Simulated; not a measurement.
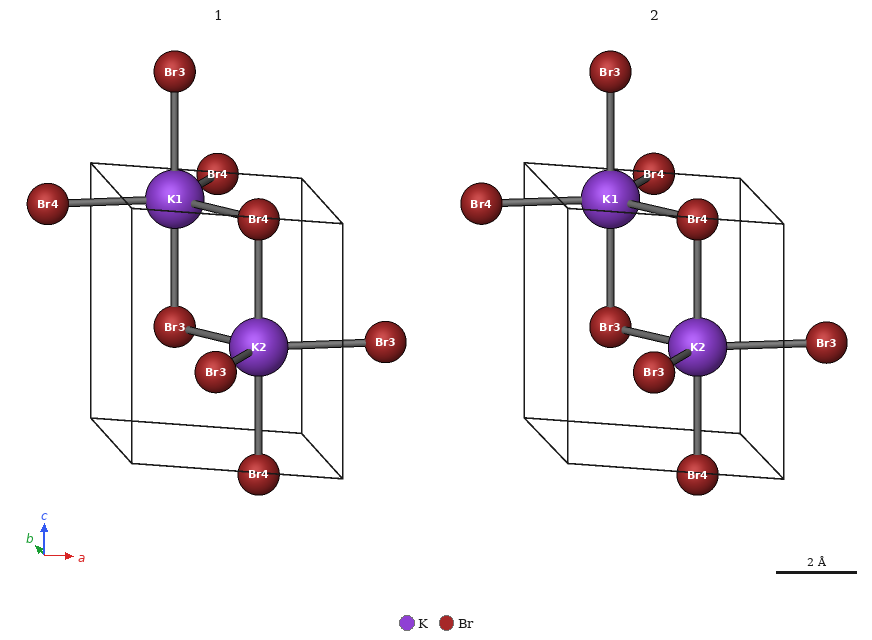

Two geometries of crystalline KBr (built on the wurtzite type) at its r2SCAN-relaxed geometry: one is the relaxed structure, the other was perturbed away from it. The picture is a ball-and-stick view of the cell of the calculation, seen slightly off an axis.

The calculation used DFT, r2SCAN, plane waves, PAW. Settings: plane-wave cutoff 500 eV; k-point mesh 6 × 6 × 4; occupations fixed; no spin polarisation.

**Which one is perturbed?**

Structure 2 is the perturbed one. The cell is strained by +2.5 % along a and none across it (volume +2.5 %). The atoms were relaxed with r2SCAN under that strain, and this is a single point on that geometry. It costs 1.2 meV per atom. Pressure: 0.0 GPa before, −0.2 GPa after. The principal stresses (compression positive) are −0.1 GPa along c and −0.3 GPa across it. The forces stay under 0.01 eV/Å. Some distances before and after: Br–K 3.244 → 3.282 to 3.286 Å. The space group (tolerance 0.01 Å) goes from P6_3/mmc (No. 194) to Cmcm (No. 63).

Timing: of two timed runs behind this (r2SCAN single point; inputs of 4 atoms), the shorter needed 3.5 s of wall time and the longer 5.2 s, on 2 threads (processor not recorded). The program was a development build.
